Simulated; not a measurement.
P

```
P
1.0
     0.35052    0.35052    2.51516
    -6.26906    6.26906    0.00000
    -2.20931   -2.20931    0.61561
P
4
Direct
  0.00000 0.58171 0.25000
  0.50000 0.08171 0.25000
  0.00000 0.41829 0.75000
  0.50000 0.91829 0.75000
```

Space group Cmcm (the run itself found C2/c); set up as P, beta-Sn type; a generated structure, not necessarily the stable one; changed on purpose from its base cell (volume × 0.92); computed pressure about 8 GPa in this cell.

All numbers below come from an electronic-structure code, DFT, r2SCAN, plane waves (500 eV) with PAW, scalar-relativistic.

**Predict the valence pseudo-density and electron localisation function between the atoms.**

P–P (2.15 Å): the density is about 0.87 e/Å³ at the midpoint; the ELF peaks at about 0.90 between the atoms.

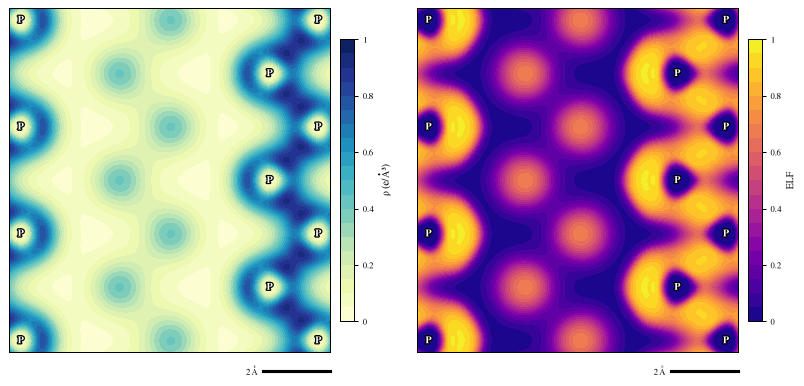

Computed valence pseudo-density and electron localisation function on the (100) plane of the conventional cell, in this order. 

The r2SCAN equation of state behind this (2 atoms in its input) took 43 s (wall time) on one thread of Intel Xeon Platinum 8259CL (Skylake/Cascade Lake). The host was shared with other jobs. The program was a development build.
